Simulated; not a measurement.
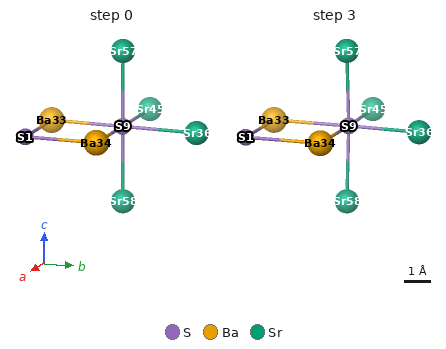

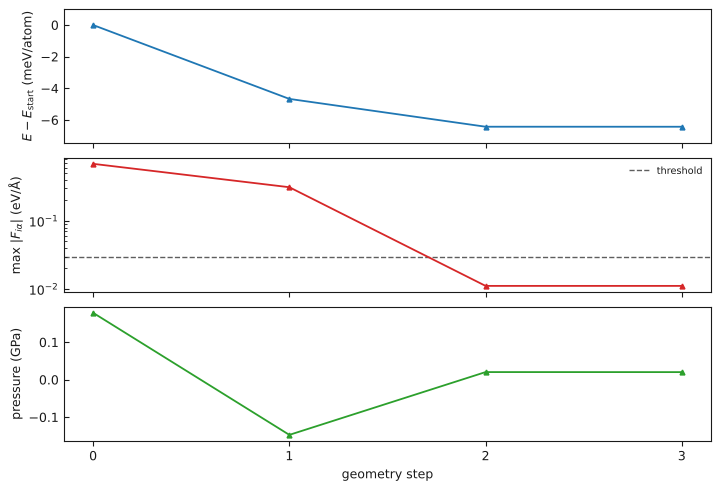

First and last geometry of a relaxation of solid S32Ba2Sr30 (a generated structure, set up in P1), with the history of the run. The picture is a ball-and-stick view of the atoms within 4.2 Å of the atom that moves most (axes of the cell of the calculation), seen slightly off an axis.

These are results of an electronic-structure code, DFT, PBEsol, PAW, plane waves, not measurements. Settings: plane-wave cutoff 420 eV; k-point mesh 1 × 1 × 1; mesh shifted by (0.25, 0.25, 0.25); no spin polarisation; cell relaxed at fixed shape; force threshold 0.03 eV/Å; at most 80 steps.

Q: Did the run converge, and what did it change?

A: It converged. The atom that moves furthest relative to the cell is S9 (0.14 Å along [−3 2 0]). By element the largest moves are S 0.14 Å, Sr 0.07 Å, Ba 0.04 Å. Cell: a = b = c 11.983 → 11.987 Å (0.0 %). Volume +0.1 %. Some distances before and after: S9–Sr36 3.055 → 2.938 Å, S1–Ba34 2.959 → 3.076 Å, S9–Ba33 2.966 → 3.075 Å, S1–Ba33 2.992 → 3.076 Å. Among the angles between lasting bonds that change: Sr36–S9–Sr45 88.7° → 92.3°, Ba33–S9–Ba34 90.8° → 87.5°, Sr45–S9–Sr57 88.7° → 91.1°. The space group (tolerance 0.01 Å) goes from P1 (No. 1) to Cmmm (No. 65). After 3 geometry steps the energy has fallen by 6.4 meV per atom. Largest force component: 0.69 eV/Å at the start, 0.011 eV/Å at the end. Pressure: 0.18 GPa at the start and 0.02 GPa at the end. The run took 4.1 s on 1 × NVIDIA GB200 with 8 threads of Arm Neoverse-V2, peak memory 2 GiB.
